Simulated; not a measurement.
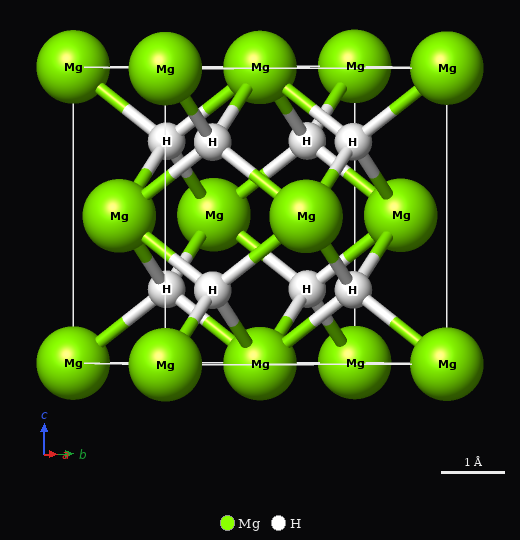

Fig. 1: The input geometry (ball-and-stick view of the cell 4 times as large as that of the calculation, set on its symmetry axes, seen at an oblique angle).

# Geometry relaxation, with input and output: MgH2

MgH2 (Fm-3m, 3 atoms in the cell), computed with DFT, r2SCAN+rVV10, plane waves, PAW, no spin polarisation.

The structure was built on a prototype by a generator. The geometry comes from this level: PBEsol.

### Log
```
Engine: dft, aarch64-unknown-linux-gnu
Pseudopotentials: kind: paw
Pseudopotential: Mg, paw, valence charge 10, recommended cutoff 500 eV (meta_gga), Mg.paw
Pseudopotential: H, paw, valence charge 1, recommended cutoff 500 eV (meta_gga), H.paw
Functional definition: r2SCAN+rVV10
  parameter k0 = 0.174
  parameter k1 = 0.065
  parameter a1 = 4.9479
  exchange = r2scan_x(k0 = k0, k1 = k1, a1 = a1)
  correlation = r2scan_c + rvv10(11.95, 0.0093)
Crystal: 3 atoms, lattice volume = 26.359 Å³
Basis set: ecut = 500 eV, 645 PW (Γ), exchange–correlation on 120×120×120 points (64 copies of the dense FFT grid, shifted against one another)
Bands: 10, of which v1, the nominal top of the filled ones, is band 6 counted from 1 (5 counted from 0)
Symmetry: 48 space group operations
Space group: Fm-3m (ITA 225), of the structure as read, at distance tolerance 3.0e-5 Å
k-points: 29 of 512
Non-local potential: Mg, projectors of the file, l = 0: 3, l = 1: 2, l = 2: 1
Non-local potential: H, projectors of the file, l = 0: 2, l = 1: 1
PAW form: soft (Blöchl's): semilocal exchange-correlation on the pseudo side does not see the compensation charge
rVV10 density: all electrons in the spheres
PAW frozen core: Mg, regenerated for the run's functional (the file was generated under x = pbe(κ = 0.804, μ = 0.2195149727645171), c = pbe(β = 0.06672455060314922))
PAW one-centre angular grid: Mg, 302 points (default); XC on 224 Gauss nodes
PAW one-centre angular grid: H, 302 points (default); XC on 160 Gauss nodes
Initial density: superposition of atomic densities (neutral atoms: chi_scale 0, normalization atom), corrected by the library's trained network
Initial wavefunctions: pseudopotential atomic-orbital guess
Functional: x = r2scan, c = r2scan + rvv10(b = 11.95, C = 0.0093); τ floored in thin density (d = 2e-4 eV/Å³)
SCF iter   1: F=—  HF=-1958.249684 eV  |F-HF|=—  |Δ(HF+E_count)|=         —  Δρ=9.55e-3  dr2=1.47e-2  dr2_τ=5.64e-3  ethr=1.77e-3  ⟨swp⟩=6.0  Hψ=1950  notcnv=0
preconditioner: auto → none  [insulator: Δε(μ)=0.100 eV  Ē_g=12.529 eV  σ=0.030 eV  W_gap=0.60  n_scr=8 (ndim 8)  ℏωp=14.5 eV  f_vac=0.000  D(μ)=0.61/eV (n_scr^D=0)  ε∞_Penn≈2.3]
SCF iter   2: F=—  HF=-1958.289176 eV  |F-HF|=—  |Δ(HF+E_count)|=   3.95e-2  Δρ=5.81e-3  dr2=7.63e-3  dr2_τ=8.21e-5  ethr=1.23e-4  ⟨swp⟩=3.5  Hψ=827  notcnv=0
SCF iter   3: F=—  HF=-1958.289040 eV  |F-HF|=—  |Δ(HF+E_count)|=   1.36e-4  Δρ=2.84e-3  dr2=1.69e-3  dr2_τ=1.78e-5  ethr=6.36e-5  ⟨swp⟩=2.1  Hψ=467  notcnv=0
SCF iter   4: F=—  HF=-1958.288677 eV  |F-HF|=—  |Δ(HF+E_count)|=   3.63e-4  Δρ=7.33e-4  dr2=1.03e-4  dr2_τ=1.94e-6  ethr=1.41e-5  ⟨swp⟩=2.4  Hψ=454  notcnv=0
SCF iter   5: F=—  HF=-1958.288667 eV  |F-HF|=—  |Δ(HF+E_count)|=   9.78e-6  Δρ=2.41e-4  dr2=1.42e-5  dr2_τ=1.03e-7  ethr=8.55e-7  ⟨swp⟩=2.0  Hψ=348  notcnv=0
SCF iter   6: F=—  HF=-1958.288666 eV  |F-HF|=—  |Δ(HF+E_count)|=   1.33e-6  Δρ=8.24e-5  dr2=1.63e-6  dr2_τ=1.55e-8  ethr=1.19e-7  ⟨swp⟩=2.0  Hψ=326  notcnv=0
SCF iter   7: F=-1958.288666 eV  HF=-1958.288666 eV  |F-HF|=9.78e-9  |Δ(HF+E_count)|=   2.24e-7  Δρ=1.25e-5  dr2=3.91e-8  dr2_τ=3.29e-10  ethr=8.33e-10  ⟨swp⟩=5.7  Hψ=1466  notcnv=0
SCF 1 converged in 7 iterations: F = -1958.288666 eV  dr2 = 3.91e-8
  greatest PAW one-centre occupation: 1.000 electrons in one spin orbital (limit 2), on the Mg atom at site 0 (counted from 0), in its partial waves of l = 0
relax step   1: F+E_penalty+E_count = -1958.28866552 eV  Δ(F+E_penalty+E_count) = +0.000e0 eV  max|allowed force component| = 6.776e-21 eV/Å  Δτ_max = 0.0000 Å  P = -0.123 GPa  Ω = 26.359 Å³  (7 SCF iters, dr2 threshold 1.00e-7 eV, accepted)
Crystal: 3 atoms, lattice volume = 26.297 Å³
rVV10 density: all electrons in the spheres
Initial density: handed on by an earlier stage of this run
Initial wavefunctions: those handed on with the density
iter 1 solved again at ethr=7.46e-8 eV; its pass at ethr=3.10e-3 eV (dr2=8.95e-6 eV) is discarded
SCF iter   1: F=—  HF=-1958.288689 eV  |F-HF|=—  |Δ(HF+E_count)|=         —  Δρ=1.94e-4  dr2=8.88e-6  dr2_τ=4.55e-6  ethr=7.46e-8  ⟨swp⟩=2.0  Hψ=2243  notcnv=0
preconditioner: auto → none  [insulator: Δε(μ)=0.115 eV  Ē_g=12.505 eV  σ=0.030 eV  W_gap=0.65  n_scr=8 (ndim 8)  ℏωp=14.5 eV  f_vac=0.000  D(μ)=0.30/eV (n_scr^D=0)  ε∞_Penn≈2.3]
SCF iter   2: F=—  HF=-1958.288706 eV  |F-HF|=—  |Δ(HF+E_count)|=   1.74e-5  Δρ=9.66e-5  dr2=2.32e-6  dr2_τ=3.18e-8  ethr=7.40e-8  ⟨swp⟩=2.0  Hψ=348  notcnv=0
SCF iter   3: F=—  HF=-1958.288706 eV  |F-HF|=—  |Δ(HF+E_count)|=   1.82e-7  Δρ=2.85e-5  dr2=1.59e-7  dr2_τ=2.45e-9  ethr=1.93e-8  ⟨swp⟩=2.0  Hψ=348  notcnv=0
SCF iter   4: F=-1958.288706 eV  HF=-1958.288706 eV  |F-HF|=2.95e-9  |Δ(HF+E_count)|=   9.81e-9  Δρ=9.47e-6  dr2=1.59e-8  dr2_τ=3.50e-10  ethr=3.16e-10  ⟨swp⟩=6.8  Hψ=1241  notcnv=0
SCF 2 converged in 4 iterations: F = -1958.288706 eV  dr2 = 1.59e-8
relax step   2: F+E_penalty+E_count = -1958.28870576 eV  Δ(F+E_penalty+E_count) = -4.024e-5 eV  max|allowed force component| = 2.372e-20 eV/Å  Δτ_max = 0.0000 Å  P = +0.024 GPa  Ω = 26.297 Å³  energy of the carried Pulay correction = +2.113e-5 eV  (4 SCF iters, dr2 threshold 3.79e-8 eV, accepted)
rVV10 density: all electrons in the spheres
Initial wavefunctions: pseudopotential atomic-orbital guess (no wavefunctions were taken with the density)
iter 1 solved again at ethr=1.23e-8 eV; its pass at ethr=3.10e-3 eV (dr2=1.48e-6 eV) is discarded
SCF iter   1: F=—  HF=-1958.288689 eV  |F-HF|=—  |Δ(HF+E_count)|=         —  Δρ=1.05e-5  dr2=1.65e-8  dr2_τ=8.55e-10  ethr=1.23e-8  ⟨swp⟩=4.6  Hψ=2855  notcnv=0
preconditioner: auto → none  [insulator: Δε(μ)=0.115 eV  Ē_g=12.503 eV  σ=0.030 eV  W_gap=0.65  n_scr=8 (ndim 8)  ℏωp=14.5 eV  f_vac=0.001  D(μ)=0.30/eV (n_scr^D=0)  ε∞_Penn≈2.3]
SCF iter   2: F=—  HF=-1958.288690 eV  |F-HF|=—  |Δ(HF+E_count)|=   4.73e-7  Δρ=4.27e-6  dr2=2.56e-9  dr2_τ=3.07e-10  ethr=1.38e-10  ⟨swp⟩=1.7  Hψ=344  notcnv=0
SCF iter   3: F=-1958.288690 eV  HF=-1958.288690 eV  |F-HF|=3.82e-11  |Δ(HF+E_count)|=   1.66e-9  Δρ=2.41e-7  dr2=3.58e-12  dr2_τ=3.26e-12  ethr=1.00e-12  ⟨swp⟩=4.5  Hψ=1301  notcnv=0
SCF 3 converged in 3 iterations: F = -1958.288690 eV  dr2 = 3.58e-12
relax step   3: F+E_penalty+E_count = -1958.28868981 eV  Δ(F+E_penalty+E_count) = +1.595e-5 eV  max|allowed force component| = 3.181e-20 eV/Å  Δτ_max = 0.0000 Å  P = +0.024 GPa  Ω = 26.297 Å³  stress off target by 2.37e-2 GPa  SCF on the basis re-selected at this cell (its energy is not comparable with the rows above)  (3 SCF iters)
```

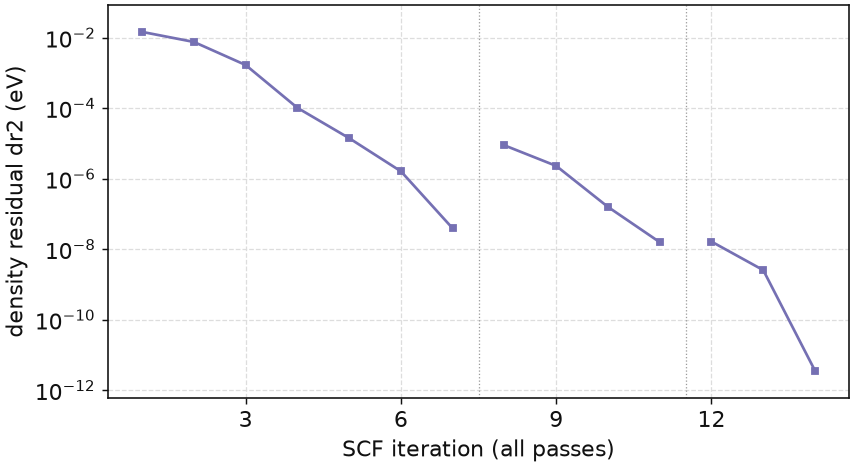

Fig. 2: Convergence of the self-consistent field: density residual dr2 against the SCF iteration. The dotted lines part the SCF passes of the relaxation: geometry steps, rejected trials and re-solves on a re-selected basis. The passes take 7, 4 and 3 iterations.

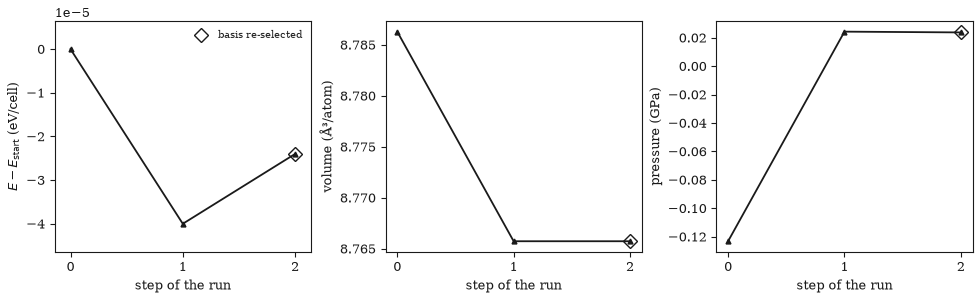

Fig. 3: Progress of the relaxation, step by step (the first geometry is step 0 here and step 1 in the log). The atoms keep their places relative to the cell (all moves are under 0.005 Å). Over 1 geometry step the energy falls by next to nothing (0.0 meV per cell of the calculation). All forces vanish by symmetry, so only the cell relaxes. The pressure goes from −0.12 to 0.02 GPa. A last SCF at the same geometry on a re-selected plane-wave basis shifts the energy by +0.0 meV per cell of the calculation.

```
basis re-selected at this cell: Δ(F+E_penalty+E_count) = +1.595e-5 eV, ΔP = -0.001 GPa vs the last step (what re-selecting the basis moved, of the pressure what is left beyond the Pulay correction that the steps carried, after the strain that the cell walked since its last selection, with what the two solves' SCF thresholds leave and, on support functions, any second-order correction that the steps lacked; it is no measure of the basis error at this ecutwfc). This SCF's stress stands 2.37e-2 GPa from its target on what of the cell is left free (relax.cell.stress_tol is 5.00e-2 GPa) and its largest allowed force component is 3.18e-20 eV/Å (relax.f_tol is 1.00e-2 eV/Å): within both
SCF converged after 3 iterations
Free energy (F): -1958.288690 eV
Harris-Foulkes:  -1958.288690 eV  (|F-HF|=3.82e-11)
Internal energy: -1958.287794 eV  (E = F + TS)
E sigma→0 (E₀):  -1958.288242 eV
Entropy (-TS):   -0.000896 eV (-0.299 meV/atom)
Fermi energy:    6.127675 eV
--- Per-component energies (eV) ---
  E_band       = -376.310321
  E_kinetic    = 105.502945
  E_local      = -1633.070327  (includes V_loc(G=0)·N_el)
  E_nonlocal   = 98.225285
  E_hartree    = 580.332246
  E_xc         = -46.149275
  E_vxc        = -66.000572  (∫ρ·V_xc dr)
  E_paw        = -297.575376  (= ΣΔE_a)
  E_vpaw       = -45.283270  (= ΣTr[D̂ρ^β])
  E_aug_tail   = -0.000552  (compensation charges beyond the density's cutoff)
  E_vtau       = 3.651681  (kinetic-family band-sum trace: ∫τ·v_τ [+ j·A + Jᵃ·Aᵃ] dr)
  E_ewald      = -765.526531
  E_core_change = -0.026208  (= ΣΔE_core)
  E_smearing   = -0.000896  (= −TS)
  E_closure    = -0.000000  (closes the sum)
  Σ components = -1958.288690   (vs F -1958.288690, Δ=0.00e0)
--- Forces (eV/Å), atoms counted from 1 ---
  atom   1  Mg     0.00000000     0.00000000     0.00000000
  atom   2  H     -0.00000000     0.00000000    -0.00000000
  atom   3  H      0.00000000    -0.00000000     0.00000000
  max |Σ_I F_I| component: 4.52e-21 eV/Å
--- Stress (GPa, compression-positive) ---
        0.023737       0.000000       0.000000
        0.000000       0.023737      -0.000000
        0.000000       0.000000       0.023737
  P = ⅓ Tr σ = 0.0237 GPa (0.237 kbar)
--- Band table (eV; the first three rows and the last of 29) ---
  k-point 0: bands = ["-73.5195", "-38.6124", "-38.6124", "-38.6124", "-4.6380", "6.7945", "15.6965", "15.6965", "15.6965", "19.0410"]
  k-point 1: bands = ["-73.5193", "-38.6156", "-38.6129", "-38.6129", "-4.3369", "6.1034", "14.6784", "15.3993", "15.3993", "18.3400"]
  k-point 2: bands = ["-73.5187", "-38.6231", "-38.6140", "-38.6140", "-3.4480", "4.3249", "13.5256", "15.0521", "15.0521", "16.4601"]
  k-point 28: bands = ["-73.5175", "-38.6268", "-38.6268", "-38.6203", "1.0791", "1.0791", "7.1227", "7.9268", "16.4035", "16.4035"]
--- Relaxed structure (2 steps of the walk, 2 accepted, 1 SCFs on fresh bases) ---
  F+E_penalty+E_count = -1958.28868981 eV   max|allowed force component| = 3.181e-20 eV/Å   (the final SCF, on the basis selected at the relaxed cell)
  cell:  # Å, volume = 26.2972 Å³
    - [1.0190744065791179e-34, 2.360260099280096, 2.360260099280096]
    - [2.360260099280096, 7.643058049343385e-35, 2.360260099280096]
    - [2.360260099280096, 2.360260099280096, 0.0]
  atoms:
    - { symbol: Mg, position: [4.105035654149069e-35, -4.1616568355856073e-35, -5.124216920006768e-35] }
    - { symbol: H, position: [0.25, 0.25, 0.25] }
    - { symbol: H, position: [0.75, 0.75, 0.75] }
```

### File rho_z.tsv
```
# z_ang	rho[e/angstrom^3]
# format = dft-planar-average/11
# lattice	0.000000000	2.360260099	2.360260099
# lattice	2.360260099	0.000000000	2.360260099
# lattice	2.360260099	2.360260099	0.000000000
# sites	3
# site	12	-0.000000000	-0.000000000	-0.000000000
# site	1	1.180130050	1.180130050	1.180130050
# site	1	3.540390149	3.540390149	3.540390149
0.000000	1.447207e0
0.111264	1.366884e0
0.222527	1.153249e0
0.333791	8.749785e-1
0.445055	6.097446e-1
0.556319	4.113525e-1
0.667582	2.935436e-1
0.778846	2.364497e-1
0.890110	2.087423e-1
1.001374	1.887378e-1
1.112637	1.698820e-1
1.223901	1.531073e-1
1.335165	1.396602e-1
1.446428	1.298946e-1
1.557692	1.239911e-1
1.668956	1.220260e-1
1.780220	1.239911e-1
1.891483	1.298946e-1
2.002747	1.396602e-1
2.114011	1.531073e-1
2.225275	1.698820e-1
2.336538	1.887378e-1
2.447802	2.087423e-1
2.559066	2.364497e-1
2.670329	2.935436e-1
2.781593	4.113525e-1
2.892857	6.097446e-1
3.004121	8.749785e-1
3.115384	1.153249e0
3.226648	1.366884e0
```

### File v_z.tsv
```
# z_ang	v_es[eV]	v_tot[eV]
# format = dft-planar-average/11
# xc	r2scan
# density_cutoff_ev	2500
# datasets	Mg=:simpson_from_first_knot:soft:shift=0	H=:simpson_from_first_knot:soft
# lattice	0.000000000	2.360260099	2.360260099
# lattice	2.360260099	0.000000000	2.360260099
# lattice	2.360260099	2.360260099	0.000000000
# sites	3
# site	12	-0.000000000	-0.000000000	-0.000000000
# site	1	1.180130050	1.180130050	1.180130050
# site	1	3.540390149	3.540390149	3.540390149
0.000000	-5.214334e0	-1.552262e1
0.111264	-4.973844e0	-1.528553e1
0.222527	-4.264489e0	-1.455161e1
0.333791	-3.249908e0	-1.338622e1
0.445055	-2.193688e0	-1.204090e1
0.556319	-1.154241e0	-1.072099e1
0.667582	-1.474302e-1	-9.487330e0
0.778846	8.187290e-1	-8.278844e0
0.890110	1.843878e0	-7.067598e0
1.001374	2.951929e0	-5.850699e0
1.112637	4.056423e0	-4.543575e0
1.223901	5.093766e0	-3.234022e0
1.335165	5.923019e0	-2.278112e0
1.446428	6.412692e0	-1.792116e0
1.557692	6.669811e0	-1.516794e0
1.668956	6.762497e0	-1.397581e0
1.780220	6.669811e0	-1.516794e0
1.891483	6.412692e0	-1.792116e0
2.002747	5.923019e0	-2.278112e0
2.114011	5.093766e0	-3.234022e0
2.225275	4.056423e0	-4.543575e0
2.336538	2.951929e0	-5.850699e0
2.447802	1.843878e0	-7.067598e0
2.559066	8.187290e-1	-8.278844e0
2.670329	-1.474302e-1	-9.487330e0
2.781593	-1.154241e0	-1.072099e1
2.892857	-2.193688e0	-1.204090e1
3.004121	-3.249908e0	-1.338622e1
3.115384	-4.264489e0	-1.455161e1
3.226648	-4.973844e0	-1.528553e1
```

### Trajectory as extended XYZ (Å, eV, eV/Å), 3 frames, from step=1 to step=3
```
3
Lattice="0.0000 2.3621 2.3621 2.3621 0.0000 2.3621 2.3621 2.3621 0.0000" Properties=species:S:1:pos:R:3:forces:R:3 step=1 energy=-1958.28867 pressure_GPa=-0.12
Mg    0.0000    0.0000    0.0000    0.0000   0.0000   0.0000
H     1.1811    1.1811    1.1811    0.0000   0.0000   0.0000
H     3.5432    3.5432    3.5432    0.0000   0.0000   0.0000
3
Lattice="0.0000 2.3603 2.3603 2.3603 0.0000 2.3603 2.3603 2.3603 0.0000" Properties=species:S:1:pos:R:3:forces:R:3 step=2 energy=-1958.28871 pressure_GPa=0.02
Mg    0.0000    0.0000    0.0000    0.0000   0.0000   0.0000
H     1.1801    1.1801    1.1801    0.0000   0.0000   0.0000
H     3.5404    3.5404    3.5404    0.0000   0.0000   0.0000
3
Lattice="0.0000 2.3603 2.3603 2.3603 0.0000 2.3603 2.3603 2.3603 0.0000" Properties=species:S:1:pos:R:3:forces:R:3 step=3 energy=-1958.28869 pressure_GPa=0.02
Mg    0.0000    0.0000    0.0000    0.0000   0.0000   0.0000
H     1.1801    1.1801    1.1801    0.0000   0.0000   0.0000
H     3.5404    3.5404    3.5404    0.0000   0.0000   0.0000
```

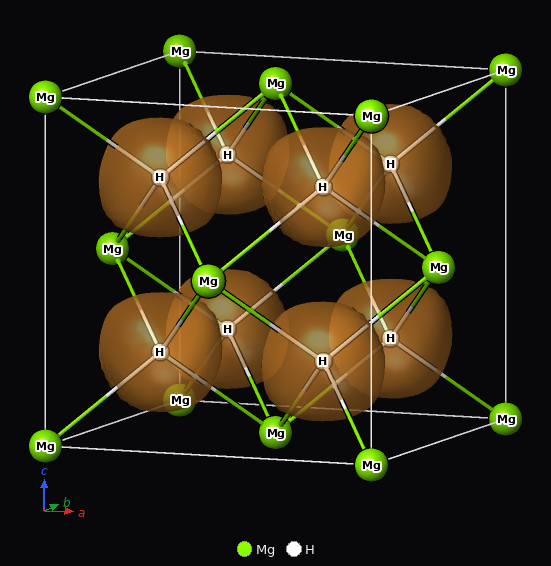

Fig. 4: Isosurface of the ELF at 0.8 (orange), seen slightly off an axis. Core shells and regions of very low density are left out. Sticks mark near contacts. The outline is the cell set on symmetry axes. Profiles from the grid: Mg–H (2.04 Å): the ELF climbs to about 1 towards the hydrogen, as it does in any bond to H. Core electrons are frozen (PAW), so the fields are smoothed inside the atomic spheres.

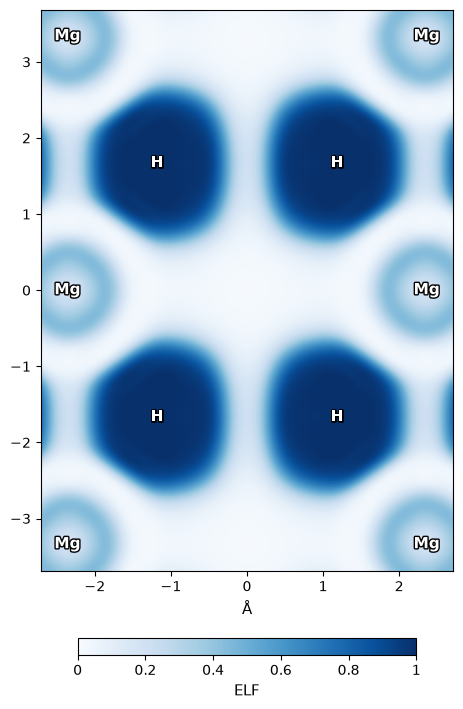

Fig. 5: Electron localisation function on the (110) plane of the conventional cell. Mg–H (2.04 Å): the ELF climbs to about 1 towards the hydrogen.

The run was set up as follows.

### The input
```yaml
crystal:
  lattice:
    - [0.0, 2.3621042803, 2.3621042803]
    - [2.3621042803, 0.0, 2.3621042803]
    - [2.3621042803, 2.3621042803, 0.0]
  atoms:
    - { symbol: Mg, position: [0.0, 0.0, 0.0] }
    - { symbol: H, position: [0.25, 0.25, 0.25] }
    - { symbol: H, position: [0.75, 0.75, 0.75] }
kpoints:
  mp_grid: { grid: [8, 8, 8] }
hamiltonian:
  xc: r2scan
  dispersion: rvv10
scf:
  occupations: { method: fermi_dirac, width: 0.03 }
relax:
  f_tol: 0.01
  cell: {}
  max_steps: 120
output:
  write_density: true
  write_potential: true
  elf: true
  volumetric_format: npy
```

Launched with:
```bash
dft run input.yaml --threads 2 --pin off --max-ram 2211MiB --backend cpu --events-out ev --progress --plain --runs-dir out
```

### Results in brief

```csv
quantity,value
outcome,converged
space group (tolerance 0.01 Å),Fm-3m (225)
electrons treated,12
free energy,−1958.2887 eV
Fermi energy,6.128 eV
band gap,none (metallic)
pressure,0.02 GPa
final volume,26.30 Å³
largest force (length of the vector) at the end,under 0.001 eV/Å
final cell,"a = 3.338 Å, b = 3.338 Å, c = 3.338 Å, α = 60.00°, β = 60.00°, γ = 60.00°"
hardware,"2 threads of Arm Neoverse V1, 24 GiB of memory available, shared host"
wall time,4.6 s (CPU time 8.7 s)
peak memory,0.4 GiB
```
